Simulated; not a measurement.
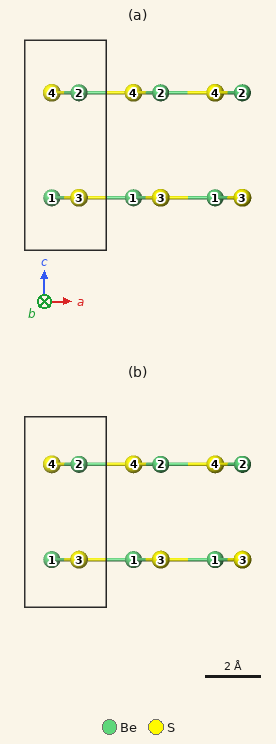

The structure of a crystal of BeS (built on the h-MgO (five-fold) type) before (top) and after (bottom) a relaxation, at one scale.

A ball-and-stick model of the cell of the calculation, repeated 3 × 1 × 1 with one cell outlined, seen along the b axis.

Computed with an electronic-structure code, DFT, r2SCAN, plane waves, PAW. (plane-wave cutoff 500 eV; k-point mesh 12 × 12 × 4; occupations fermi dirac; smearing width 0.02 eV; no spin polarisation; cell and atoms relaxed; force threshold 0.005 eV/Å)

> Describe what moved and what it gained.

The energy falls by 5.4 meV per atom in 4 accepted moves (5 points after the start). All forces vanish by symmetry, so only the cell relaxes. The pressure goes from −0.56 to −0.02 GPa. The SCF was repeated once at an unchanged geometry on a basis and grid sized afresh for the cell, which shifted the energy by 0.1 meV per atom at most. No atom moves by more than 0.005 Å relative to the cell. Cell: a = b 3.460 → 3.462 Å (+0.1 %), c 7.704 → 6.992 Å (−9.2 %). Volume −9.1 %. The space group stays P6_3/mmc (No. 194). The run took 49 s on 2 threads of AMD EPYC (Zen 3), on a shared host, peak memory 0.61 GiB.

Limits of the set-up: without a dispersion correction the spacing of layers or molecules that only dispersion holds together is unreliable.
